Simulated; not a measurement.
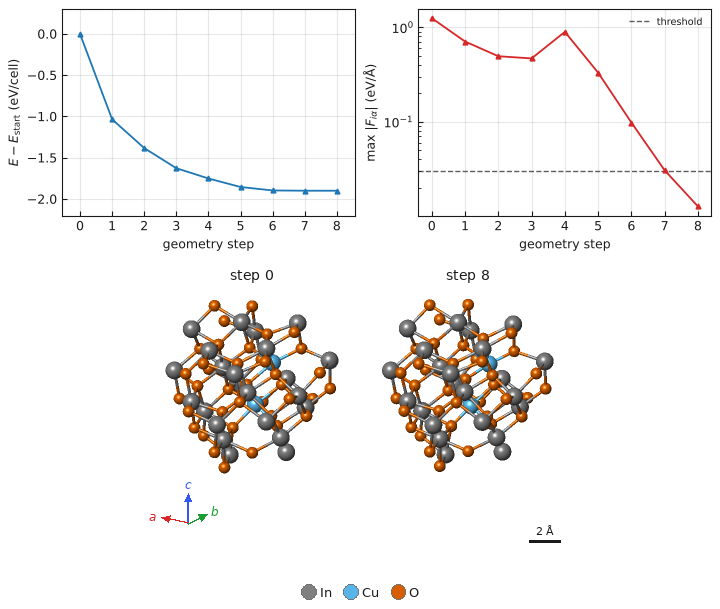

First and last geometry of a relaxation of a defect cell of composition In₃₀Cu₂O₄₈, with the history of the run. The picture is a ball-and-stick view of the atoms within 5.8 Å of the atom that moves most (axes of the cell of the calculation (origin shifted)), seen from a free direction.

Level of theory: DFT, PBEsol, PAW, plane waves. Settings: plane-wave cutoff 420 eV; k-point mesh 1 × 1 × 1; mesh shifted by (0.25, 0.25, 0.25); no spin polarisation; atoms relaxed in a fixed cell; force threshold 0.03 eV/Å; at most 80 steps.

**What do the curves and the structures tell?**

It converged. Over 8 geometry steps the energy falls by 1.900 eV per cell of the calculation. The largest force component goes from 1.2 to 0.013 eV/Å. The largest move is that of an O atom, 0.42 Å along [0 1 1]. By element the largest moves are O 0.42 Å, In 0.15 Å, Cu 0.12 Å. The cell stays as it was. Among the contacts that change: Cu–O 2.244 → 1.887 Å, Cu–O 2.220 → 2.540 Å, Cu–O 2.185 → 1.888 Å, Cu–O 2.176 → 2.466 Å. Bond angles that change, for instance: Cu–O–Cu 102.9° → 114.2°, O–Cu–O 113.2° → 101.9°, In–O–Cu 101.7° → 112.3°. The run took 8.2 s on 1 × NVIDIA GB200 with 8 threads of Arm Neoverse-V2, peak memory 2 GiB.
